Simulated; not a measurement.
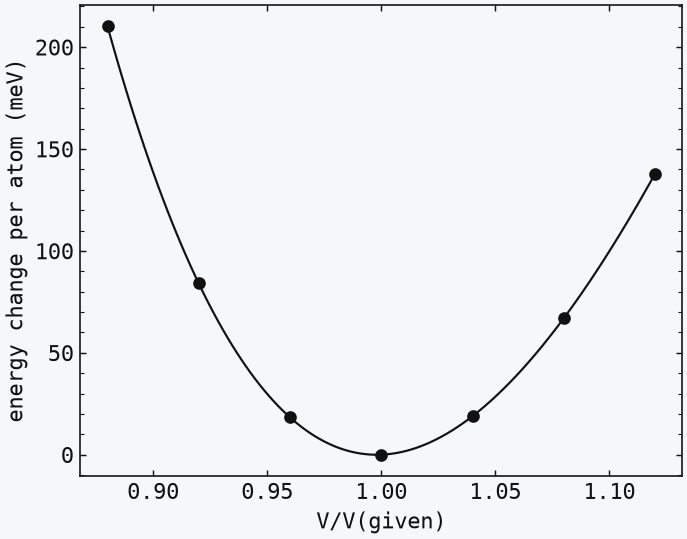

Plotted: energy change per atom against V/V(given) for Rh, space group Im-3m (No. 229).

Starting cell:
```
CELL_PARAMETERS angstrom
-1.51529 1.51529 1.51529
1.51529 -1.51529 1.51529
1.51529 1.51529 -1.51529
ATOMIC_POSITIONS crystal
Rh 0.00000 0.00000 0.00000
```

Computed with an electronic-structure code: plane-wave DFT, scalar-relativistic PAW made under PBE with cores redone for the functional, no dispersion; the given relaxed cell is scaled uniformly, energy at zero smearing counts from the unscaled cell, pressure at the given Fermi-Dirac smearing is positive in compression. Level: PBEsol, no spin polarisation.

wave cutoff 420 eV; smearing width 0.1 eV; k mesh 16×16×16.

V(given) is 13.92 Å³/atom.

From this curve and the settings, what does the calculation give for the pressure at the same points?

The pressure falls from 47.00 GPa at V/V(given) 0.88 to −22.60 GPa at 1.12, and changes sign near 1.00.

```csv
V/V(given),pressure (GPa)
0.88,47.00
0.92,27.44
0.96,12.06
1.00,-0.01
1.04,-9.48
1.08,-16.87
1.12,-22.60
```

Timing: 7 timed runs behind this (PBEsol equation of state) needed 0.51 to 0.74 s of wall time each (median 0.55 s), on 2 threads (processor not recorded). The program was a development build.
